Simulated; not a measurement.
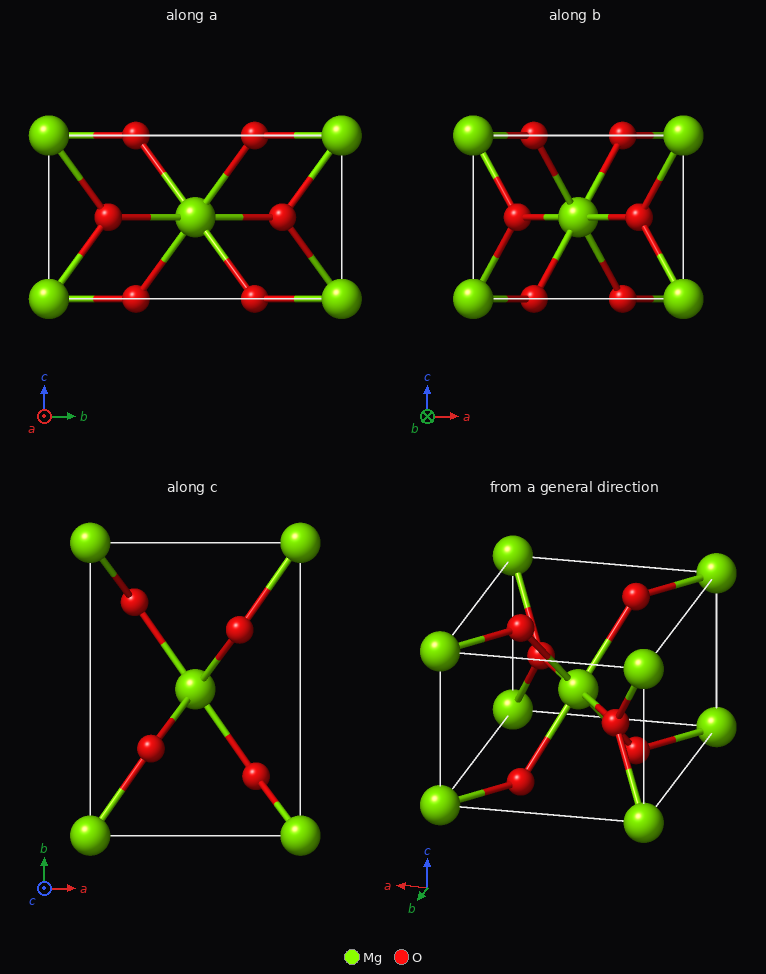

Drawn in the ball-and-stick manner and seen along the a axis, along the b axis, along the c axis and from a general direction. The box is the conventional unit cell; atoms on or close to its faces, edges and corners are drawn wherever they repeat.

Cell parameters: a = 4.014 Å, b = 5.591 Å, c = 3.119 Å, α = 90.00°, β = 90.00°, γ = 90.00°.

What is the formula unit?

MgO$_{2}$. The cell holds 2 Mg, 4 O, counting shared atoms by their share.

Identify the space group.

Pnnm (No. 58), with Mg on 2a and O on 4g.

What is Mg bonded to?

Six O in a distorted octahedral arrangement at about 2.0 to 2.1 Å.

What does the coordination shell of O look like?

Three Mg at about 2.0 to 2.1 Å.

In how many dimensions do the bonds extend?

The bonds build a three-dimensional framework.

Its origin is a textbook structure type filled with these elements (whether it is the usual form wasn't checked). Earlier steps of the study may have refined or changed the cell and positions. The program was used for an electronic-structure calculation on it.

The PBE single point behind this (6 atoms in its input) took 16 s of wall time on one thread of Arm Neoverse V2, with a peak memory of 0.41 GiB. The command was `dft run input.yaml --threads 1 --pin off --max-ram 2560MiB --backend cpu --events-out ev --progress --plain --runs-dir out`. The host was shared, so the time is rough. The program was a development build.
